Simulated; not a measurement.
## Electronic structure of H2C18N (slab) in real space

```
C N H
1.0
     7.39800    0.00000    0.00000
    -3.69900    6.40686    0.00000
     0.00000    0.00000   12.00000
C N H
18 1 2
Direct
  0.99939 0.01162 0.08246
  0.21914 0.11948 0.07460
  0.99816 0.34231 0.06901
  0.21993 0.45320 0.06838
  0.99940 0.67424 0.08248
  0.21914 0.78612 0.07460
  0.33190 0.00918 0.07651
  0.55328 0.11987 0.07582
  0.33103 0.34219 0.06914
  0.55369 0.45420 0.07411
  0.33103 0.67530 0.06913
  0.55369 0.78594 0.07410
  0.66405 0.00905 0.07617
  0.88738 0.11939 0.07430
  0.66405 0.34145 0.07618
  0.88737 0.45444 0.07431
  0.66225 0.67435 0.08211
  0.88692 0.78670 0.12029
  0.89947 0.79301 0.24580
  0.82374 0.64388 0.27650
  0.82311 0.86577 0.27648
```

The program warned that a starting moment wasn't kept; spin-polarised, but the moments vanished.

Computed with DFT PBE, scalar-relativistic, plane waves, PAW.

Core electrons are frozen (PAW), and the valence fields are smoothed inside the atomic spheres.

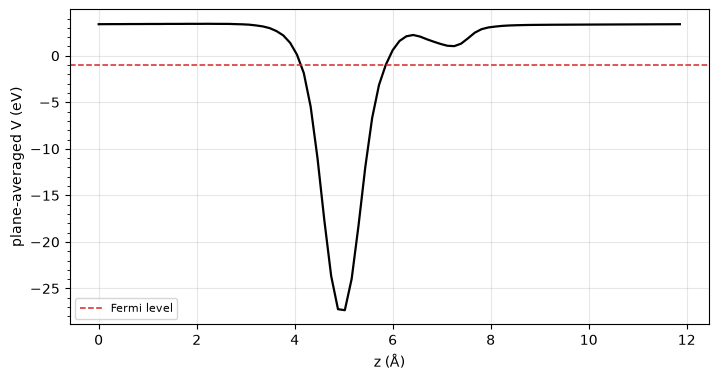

Figure 1. Plane average of the electrostatic potential energy of an electron across the slab.

How far above the Fermi level of the calculation is the vacuum level?

4.4 eV.

How thick is the slab, and how wide the vacuum?

The outermost nuclei are 2.5 Å apart, in 3 atomic planes; the rest of the cell's height, 9.5 Å, is vacuum.

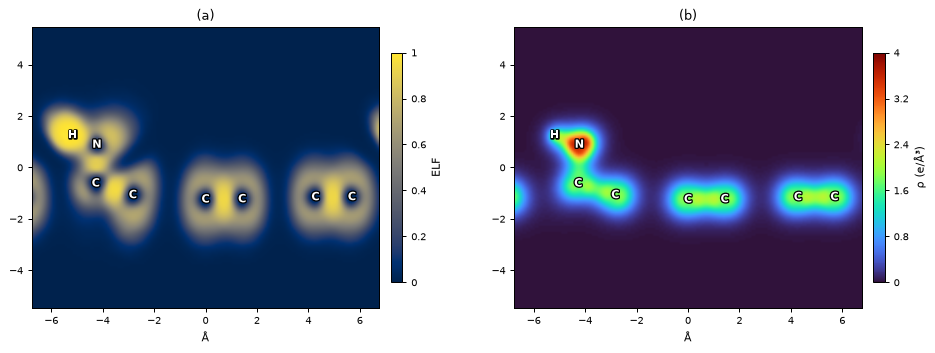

Figure 2. (a) electron localisation function; (b) valence electron density on the (110) plane of the calculation cell, a cut from vacuum to vacuum.

Describe what can be read from this map.

- The section cuts through C, N and H sites.
- N–H (1.02 Å): the density is about 2.8 e/Å³ at the midpoint; the ELF climbs to about 1 towards the hydrogen, as it does in any bond to H; a covalent bond by its length.
- C–C (1.42 Å): ρ at the midpoint is about 2 e/Å³; the ELF peaks at about 0.95 between the atoms; localised, covalent bonding.
- C–N (1.51 Å): ρ is about 1.7 e/Å³ halfway; the ELF peaks at about 0.90 between the atoms: localised, covalent bonding.
- C–C (1.51 Å): the density is about 1.7 e/Å³ at the midpoint; the ELF peaks at about 0.95 between the atoms, as expected for a covalent bond.
- The density dies away to nearly zero in the vacuum.

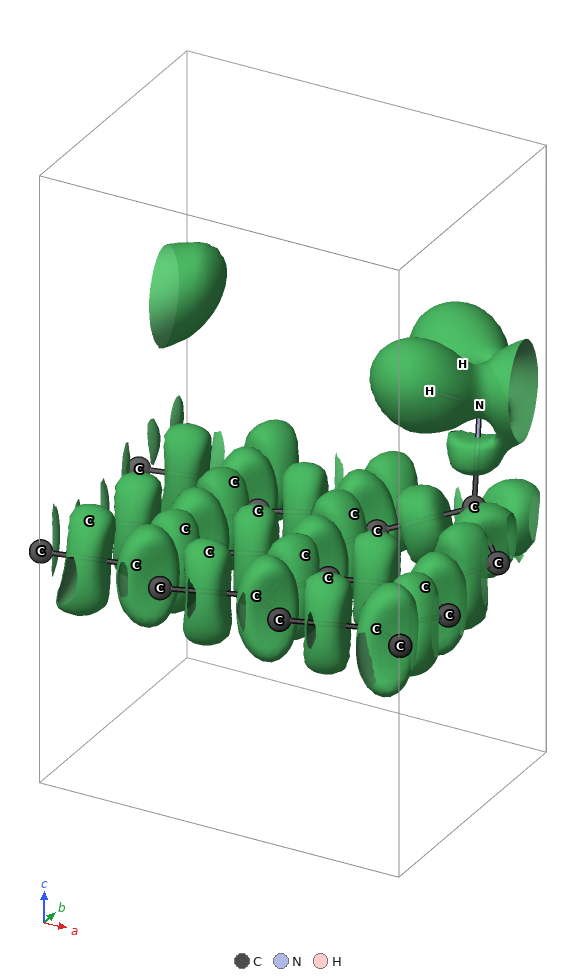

Figure 3. Isosurface of the electron localisation function at 0.75 (green), seen slightly off an axis. Core shells and regions of very low density are left out. Sticks mark near contacts.

Describe the localisation domains.

The surface consists of 27 regions between bonded C–C atoms (shared pairs) and one joined region spread over several atoms (H, N), in which their bonds and any lone pairs are merged, counted in one cell of 21 atoms. Counts are for one cell; the picture repeats the cell along the surface.


 C–C (1.41 Å): the ELF peaks at about 0.95 between the atoms: a covalent bond.

The PBE relaxation behind this (21 atoms in its input) took 2.4 min (wall time) on 2 threads of Intel Xeon Platinum 8488C (Sapphire Rapids), with a peak memory of 1 GiB. Launch command: `dft run input.yaml --threads 2 --pin off --max-ram 5120MiB --backend cpu --events-out ev --progress --plain --runs-dir out`. The host was shared with other jobs. The program was a development build.
